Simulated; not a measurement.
Geometry relaxation, with input and output: WI3 (part 3 of 3)

The same run, continued: WI3 (P6₃/mmc, 8 atoms in the cell); DFT PBE, scalar-relativistic, plane waves, PAW, no spin polarisation; cutoff 420 eV, 3×3×4 k-mesh, Gaussian smearing of 0.1 eV. The structure was made by swapping elements on the sites of another compound; it need not be a known phase. It belongs to a series of runs on one base structure; here: Ni3Sn (D0_19) type (P6_3/mmc, No. 194).

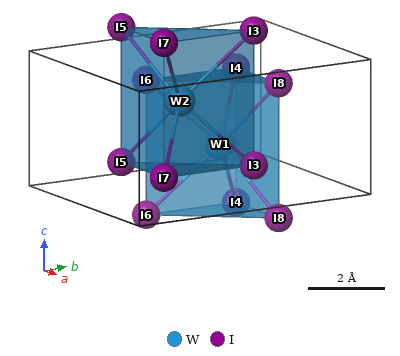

The geometry at step 15 of the log (polyhedral view of the cell of the calculation, seen slightly off an axis; polyhedra are completed across the faces of the cell; atoms are numbered from 1 in the order of the input).

Trajectory as extended XYZ, continued
```
8
Lattice="8.0775 0.0000 0.0000 -4.0387 6.9953 0.0000 0.0000 0.0000 4.0739" Properties=species:S:1:pos:R:3:forces:R:3 step=8 energy=-65840.64543 pressure_GPa=6.23
W     0.0000    4.6635    1.0185    0.0000   0.0000   0.0000
W     4.0387    2.3318    3.0554    0.0000   0.0000   0.0000
I     4.0387    4.2305    1.0185    0.0000   0.0175   0.0000
I    -1.6443    5.6129    3.0554   -0.0152   0.0088   0.0000
I     2.3944    1.3824    1.0185   -0.0152  -0.0088   0.0000
I     0.0000    2.7648    3.0554    0.0000  -0.0175   0.0000
I     5.6830    1.3824    1.0185    0.0152  -0.0088   0.0000
I     1.6443    5.6129    3.0554    0.0152   0.0088   0.0000
8
Lattice="8.4421 0.0000 0.0000 -4.2210 7.3111 0.0000 0.0000 0.0000 3.9610" Properties=species:S:1:pos:R:3:forces:R:3 step=9 energy=-65841.75136 pressure_GPa=3.71
W     0.0000    4.8740    0.9902    0.0000   0.0000   0.0000
W     4.2210    2.4370    2.9707    0.0000   0.0000   0.0000
I     4.2210    4.3947    0.9902    0.0000  -0.2216   0.0000
I    -1.6954    5.8529    2.9707    0.1919  -0.1108   0.0000
I     2.5256    1.4582    0.9902    0.1919   0.1108   0.0000
I     0.0000    2.9164    2.9707    0.0000   0.2216   0.0000
I     5.9165    1.4582    0.9902   -0.1919   0.1108   0.0000
I     1.6954    5.8529    2.9707   -0.1919  -0.1108   0.0000
8
Lattice="8.7994 0.0000 0.0000 -4.3997 7.6205 0.0000 0.0000 0.0000 3.8246" Properties=species:S:1:pos:R:3:forces:R:3 step=10 energy=-65842.54495 pressure_GPa=3.93
W     0.0000    5.0804    0.9561    0.0000   0.0000   0.0000
W     4.3997    2.5402    2.8684    0.0000   0.0000   0.0000
I     4.3997    4.4996    0.9561    0.0000   0.3721   0.0000
I    -1.6969    6.0601    2.8684   -0.3223   0.1861   0.0000
I     2.7028    1.5605    0.9561   -0.3223  -0.1861   0.0000
I     0.0000    3.1210    2.8684    0.0000  -0.3721   0.0000
I     6.0966    1.5605    0.9561    0.3223  -0.1861   0.0000
I     1.6969    6.0601    2.8684    0.3223   0.1861   0.0000
8
Lattice="9.1642 0.0000 0.0000 -4.5821 7.9364 0.0000 0.0000 0.0000 3.7578" Properties=species:S:1:pos:R:3:forces:R:3 step=11 energy=-65843.00202 pressure_GPa=0.54
W     0.0000    5.2910    0.9394    0.0000   0.0000   0.0000
W     4.5821    2.6455    2.8183    0.0000   0.0000   0.0000
I     4.5821    4.6478    0.9394    0.0000   0.2681   0.0000
I    -1.7341    6.2921    2.8183   -0.2322   0.1340   0.0000
I     2.8480    1.6443    0.9394   -0.2322  -0.1340   0.0000
I     0.0000    3.2886    2.8183    0.0000  -0.2681   0.0000
I     6.3162    1.6443    0.9394    0.2322  -0.1340   0.0000
I     1.7341    6.2921    2.8183    0.2322   0.1340   0.0000
8
Lattice="9.2999 0.0000 0.0000 -4.6499 8.0539 0.0000 0.0000 0.0000 3.4691" Properties=species:S:1:pos:R:3:forces:R:3 step=12 energy=-65843.00781 pressure_GPa=1.75
W     0.0000    5.3693    0.8673    0.0000   0.0000   0.0000
W     4.6499    2.6846    2.6018    0.0000   0.0000   0.0000
I     4.6499    4.7691    0.8673    0.0000   0.2114   0.0000
I    -1.8052    6.4115    2.6018   -0.1831   0.1057   0.0000
I     2.8447    1.6424    0.8673   -0.1831  -0.1057   0.0000
I     0.0000    3.2848    2.6018    0.0000  -0.2114   0.0000
I     6.4552    1.6424    0.8673    0.1831  -0.1057   0.0000
I     1.8052    6.4115    2.6018    0.1831   0.1057   0.0000
8
Lattice="9.1578 0.0000 0.0000 -4.5789 7.9309 0.0000 0.0000 0.0000 3.6379" Properties=species:S:1:pos:R:3:forces:R:3 step=13 energy=-65843.10431 pressure_GPa=0.71
W     0.0000    5.2873    0.9095    0.0000   0.0000   0.0000
W     4.5789    2.6436    2.7284    0.0000   0.0000   0.0000
I     4.5789    4.7013    0.9095    0.0000   0.0107   0.0000
I    -1.7820    6.3161    2.7284   -0.0093   0.0053   0.0000
I     2.7969    1.6148    0.9095   -0.0093  -0.0053   0.0000
I     0.0000    3.2296    2.7284    0.0000  -0.0107   0.0000
I     6.3609    1.6148    0.9095    0.0093  -0.0053   0.0000
I     1.7820    6.3161    2.7284    0.0093   0.0053   0.0000
8
Lattice="9.3143 0.0000 0.0000 -4.6572 8.0664 0.0000 0.0000 0.0000 3.5877" Properties=species:S:1:pos:R:3:forces:R:3 step=14 energy=-65843.11863 pressure_GPa=-0.79
W     0.0000    5.3776    0.8969    0.0000   0.0000   0.0000
W     4.6572    2.6888    2.6908    0.0000   0.0000   0.0000
I     4.6572    4.7696    0.8969    0.0000  -0.0534   0.0000
I    -1.8020    6.4180    2.6908    0.0462  -0.0267   0.0000
I     2.8551    1.6484    0.8969    0.0462   0.0267   0.0000
I     0.0000    3.2968    2.6908    0.0000   0.0534   0.0000
I     6.4592    1.6484    0.8969   -0.0462   0.0267   0.0000
I     1.8020    6.4180    2.6908   -0.0462  -0.0267   0.0000
8
Lattice="9.2481 0.0000 0.0000 -4.6241 8.0091 0.0000 0.0000 0.0000 3.6025" Properties=species:S:1:pos:R:3:forces:R:3 step=15 energy=-65843.13163 pressure_GPa=0.03
W     0.0000    5.3394    0.9006    0.0000   0.0000   0.0000
W     4.6241    2.6697    2.7018    0.0000   0.0000   0.0000
I     4.6241    4.7396    0.9006    0.0000   0.0068   0.0000
I    -1.7926    6.3743    2.7018   -0.0059   0.0034   0.0000
I     2.8315    1.6348    0.9006   -0.0059  -0.0034   0.0000
I     0.0000    3.2695    2.7018    0.0000  -0.0068   0.0000
I     6.4166    1.6348    0.9006    0.0059  -0.0034   0.0000
I     1.7926    6.3743    2.7018    0.0059   0.0034   0.0000
8
Lattice="9.2481 0.0000 0.0000 -4.6241 8.0091 0.0000 0.0000 0.0000 3.6025" Properties=species:S:1:pos:R:3:forces:R:3 step=16 energy=-65843.61659 pressure_GPa=2.83
W     0.0000    5.3394    0.9006    0.0000   0.0000   0.0000
W     4.6241    2.6697    2.7018    0.0000   0.0000   0.0000
I     4.6241    4.7396    0.9006    0.0000   0.0046   0.0000
I    -1.7926    6.3743    2.7018   -0.0040   0.0023   0.0000
I     2.8315    1.6348    0.9006   -0.0040  -0.0023   0.0000
I     0.0000    3.2695    2.7018    0.0000  -0.0046   0.0000
I     6.4166    1.6348    0.9006    0.0040  -0.0023   0.0000
I     1.7926    6.3743    2.7018    0.0040   0.0023   0.0000
8
Lattice="9.5032 0.0000 0.0000 -4.7516 8.2301 0.0000 0.0000 0.0000 3.5737" Properties=species:S:1:pos:R:3:forces:R:3 step=17 energy=-65843.93681 pressure_GPa=1.95
W     0.0000    5.4867    0.8934    0.0000   0.0000   0.0000
W     4.7516    2.7433    2.6803    0.0000   0.0000   0.0000
I     4.7516    4.8305    0.8934    0.0000   0.0098   0.0000
I    -1.8075    6.5303    2.6803   -0.0085   0.0049   0.0000
I     2.9441    1.6998    0.8934   -0.0085  -0.0049   0.0000
I     0.0000    3.3996    2.6803    0.0000  -0.0098   0.0000
I     6.5591    1.6998    0.8934    0.0085  -0.0049   0.0000
I     1.8075    6.5303    2.6803    0.0085   0.0049   0.0000
8
Lattice="9.8773 0.0000 0.0000 -4.9387 8.5540 0.0000 0.0000 0.0000 3.5667" Properties=species:S:1:pos:R:3:forces:R:3 step=18 energy=-65844.22078 pressure_GPa=1.05
W     0.0000    5.7027    0.8917    0.0000   0.0000   0.0000
W     4.9387    2.8513    2.6750    0.0000   0.0000   0.0000
I     4.9387    4.9465    0.8917    0.0000   0.0744   0.0000
I    -1.8145    6.7503    2.6750   -0.0644   0.0372   0.0000
I     3.1242    1.8037    0.8917   -0.0644  -0.0372   0.0000
I     0.0000    3.6075    2.6750    0.0000  -0.0744   0.0000
I     6.7532    1.8037    0.8917    0.0644  -0.0372   0.0000
I     1.8145    6.7503    2.6750    0.0644   0.0372   0.0000
8
Lattice="10.2420 0.0000 0.0000 -5.1210 8.8698 0.0000 0.0000 0.0000 3.5111" Properties=species:S:1:pos:R:3:forces:R:3 step=19 energy=-65844.34616 pressure_GPa=0.59
W     0.0000    5.9132    0.8778    0.0000   0.0000   0.0000
W     5.1210    2.9566    2.6334    0.0000   0.0000   0.0000
I     5.1210    5.0788    0.8778    0.0000  -0.0261   0.0000
I    -1.8379    6.9743    2.6334    0.0226  -0.0131   0.0000
I     3.2831    1.8955    0.8778    0.0226   0.0131   0.0000
I     0.0000    3.7910    2.6334    0.0000   0.0261   0.0000
I     6.9589    1.8955    0.8778   -0.0226   0.0131   0.0000
I     1.8379    6.9743    2.6334   -0.0226  -0.0131   0.0000
8
Lattice="10.5798 0.0000 0.0000 -5.2899 9.1624 0.0000 0.0000 0.0000 3.5919" Properties=species:S:1:pos:R:3:forces:R:3 step=20 energy=-65844.34817 pressure_GPa=-0.15
W     0.0000    6.1083    0.8980    0.0000   0.0000   0.0000
W     5.2899    3.0541    2.6939    0.0000   0.0000   0.0000
I     5.2899    5.1473    0.8980    0.0000   0.1503   0.0000
I    -1.8127    7.1549    2.6939   -0.1302   0.0752   0.0000
I     3.4772    2.0075    0.8980   -0.1302  -0.0752   0.0000
I     0.0000    4.0151    2.6939    0.0000  -0.1503   0.0000
I     7.1027    2.0075    0.8980    0.1302  -0.0752   0.0000
I     1.8127    7.1549    2.6939    0.1302   0.0752   0.0000
8
Lattice="10.4487 0.0000 0.0000 -5.2244 9.0489 0.0000 0.0000 0.0000 3.5411" Properties=species:S:1:pos:R:3:forces:R:3 step=21 energy=-65844.37729 pressure_GPa=0.06
W     0.0000    6.0326    0.8853    0.0000   0.0000   0.0000
W     5.2244    3.0163    2.6558    0.0000   0.0000   0.0000
I     5.2244    5.1323    0.8853    0.0000   0.0008   0.0000
I    -1.8325    7.0906    2.6558   -0.0007   0.0004   0.0000
I     3.3919    1.9583    0.8853   -0.0007  -0.0004   0.0000
I     0.0000    3.9166    2.6558    0.0000  -0.0008   0.0000
I     7.0569    1.9583    0.8853    0.0007  -0.0004   0.0000
I     1.8325    7.0906    2.6558    0.0007   0.0004   0.0000
8
Lattice="10.4487 0.0000 0.0000 -5.2244 9.0489 0.0000 0.0000 0.0000 3.5411" Properties=species:S:1:pos:R:3:forces:R:3 step=22 energy=-65844.41056 pressure_GPa=0.28
W     0.0000    6.0326    0.8853    0.0000   0.0000   0.0000
W     5.2244    3.0163    2.6558    0.0000   0.0000   0.0000
I     5.2244    5.1323    0.8853    0.0000  -0.0005   0.0000
I    -1.8325    7.0906    2.6558    0.0004  -0.0002   0.0000
I     3.3919    1.9583    0.8853    0.0004   0.0002   0.0000
I     0.0000    3.9166    2.6558    0.0000   0.0005   0.0000
I     7.0569    1.9583    0.8853   -0.0004   0.0002   0.0000
I     1.8325    7.0906    2.6558   -0.0004  -0.0002   0.0000
```

The run was set up as follows.

Input file
```yaml
crystal:
  lattice:
    - [7.4820515814, 0.0, 0.0]
    - [-3.7410257907, 6.4796467419, 0.0]
    - [0.0, 0.0, 6.0055008171]
  atoms:
    - { symbol: W, position: [0.3333333333, 0.6666666667, 0.25] }
    - { symbol: W, position: [0.6666666667, 0.3333333333, 0.75] }
    - { symbol: I, position: [0.833, 0.666, 0.25] }
    - { symbol: I, position: [0.167, 0.833, 0.75] }
    - { symbol: I, position: [0.334, 0.167, 0.25] }
    - { symbol: I, position: [0.167, 0.334, 0.75] }
    - { symbol: I, position: [0.833, 0.167, 0.25] }
    - { symbol: I, position: [0.666, 0.833, 0.75] }
basis:
  ecutwfc: 420
kpoints:
  mp_grid: { grid: [3, 3, 4] }
hamiltonian:
  xc: pbe
scf:
  occupations: { method: gaussian, width: 0.1 }
  lower_state_search: "off"
output:
  forces: true
  stress: true
  eigenvalues: true
relax:
  adjacent_minimum: "off"
  f_tol: 0.04
  max_steps: 70
  cell: { stress_tol: 0.4 }
```

Launched with:
```bash
dft run input.yaml --threads 1 --pin off --max-ram 2560MiB --backend cpu --events-out ev --progress --plain --runs-dir out
```

Results in brief

- outcome: converged
- space group (tolerance 0.01 Å): P6₃/mmc (194)
- electrons treated: 130
- free energy: −65844.4106 eV
- Fermi energy: 6.997 eV
- gap on the k-point mesh: none (metallic)
- pressure: 0.28 GPa
- final volume: 334.81 Å³
- largest force (length of the vector) at the end: under 0.001 eV/Å
- final cell: a = 10.449 Å, b = 10.449 Å, c = 3.541 Å, α = 90.00°, β = 90.00°, γ = 120.00°
- hardware: 1 thread of Arm Neoverse V2, 112 GiB of memory available, shared host
- wall time: 6.2 min
- peak memory: 0.62 GiB

Spin–orbit coupling is left out, which matters for W.
